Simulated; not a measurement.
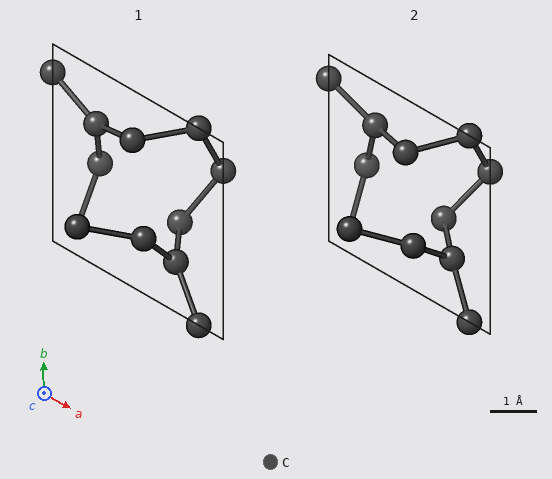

Two geometries of a crystal of C (a generated structure, set up in P3_221) (coarse preliminary run), drawn at one scale. One is the start of a relaxation, the other its converged end. The picture is a ball-and-stick view of the cell of the calculation, seen along the c axis.

Computed with DFT PBE, scalar-relativistic, plane waves, PAW. (plane-wave cutoff 420 eV; k-point mesh 6 × 6 × 6; occupations gaussian; smearing width 0.1 eV; no spin polarisation; cell and atoms relaxed; force threshold 0.04 eV/Å; at most 70 steps)

> Which of the two is the end point?

Structure 1 is the relaxed one. After 6 accepted moves (10 points after the start) the energy has fallen by 345 meV per atom. The largest force component goes from 2.3 to 0.0061 eV/Å. The pressure goes from 72.35 to 0.10 GPa. The line search rejected the trial steps at points 4, 6 of the run, counted from 0. The SCF was repeated twice at an unchanged geometry on a basis and grid sized afresh for the cell, which shifted the energy by 9.0 meV per atom at most. The largest moves relative to the cell, 0.23 Å, are those of C atoms. The drawn cell changes as follows: a = b 4.058 → 4.287 Å (+5.6 %), c 3.469 → 3.631 Å (+4.7 %); the volume changes by +16.8 %. Among the contacts that change: C–C 1.470 → 1.616 Å, C–C 1.454 → 1.522 Å, C–C 1.459 → 1.488 Å. Among the angles between lasting bonds that change: C–C–C 106.8° → 114.8°, C–C–C 91.2° → 85.4°, C–C–C 115.4° → 109.9°. The space group stays P3_221 (No. 154).

Timing: the PBE cell relaxation behind this (9 atoms in its input) took 67 s of wall time on one thread of Arm Neoverse V1, with a peak memory of 0.34 GiB. Launch command: `dft run input.yaml --threads 1 --pin off --max-ram 2560MiB --backend cpu --events-out ev --progress --plain --runs-dir out`. The host was shared with other jobs. The program was a development build.
